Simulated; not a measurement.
System: SbPt, space group Fm-3m, 2 atoms in the cell, rocksalt type.

```
Pt Sb
1.0
     0.00000    2.73625    2.73625
     2.73625    0.00000    2.73625
     2.73625    2.73625    0.00000
Pt Sb
1 1
Direct
  0.50000 0.50000 0.50000
  0.00000 0.00000 0.00000
```

Level of theory: DFT PBEsol, scalar-relativistic, plane waves, PAW, no spin polarisation, 10×10×10 k mesh, Gaussian smearing of 0.05 eV.

What does the calculation give for the electronic structure? The path is Γ–X–U|K–Γ–L–W–X.

A metal: 3 bands cross the Fermi level along this path. Bands cross the Fermi level on Γ–X, X–U, K–Γ, Γ–L and L–W, and not on W–X. At X the nearest levels lie 1.51 eV below and 1.15 eV above the Fermi level.

The structure was built from a prototype or by substitution, so it need not be a known phase. Spin-orbit coupling is left out, which matters for Pt.

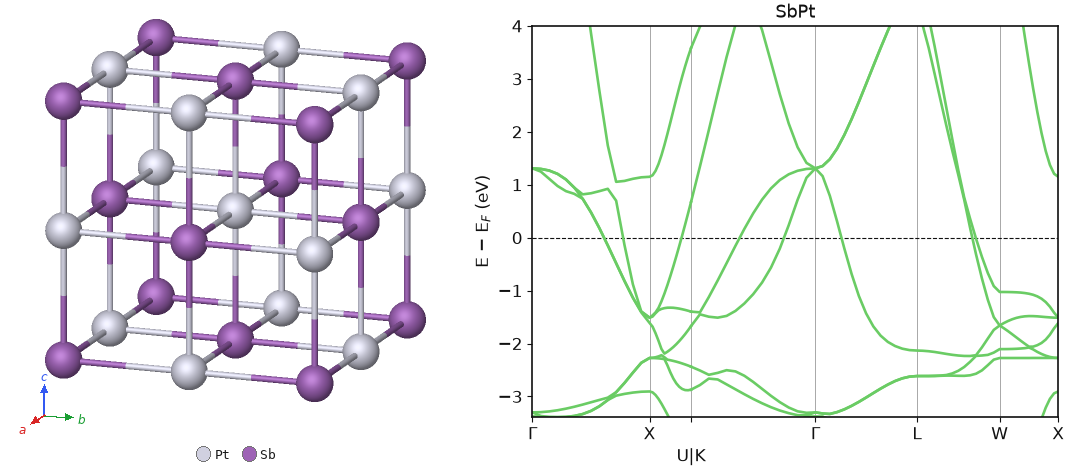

Band structure, beside the structure. Energies are counted from the Fermi level.

Cost: the PBEsol single point behind this (2 atoms in its input) took 3.7 s of wall time on 4 threads (processor not recorded). The program was a development build.
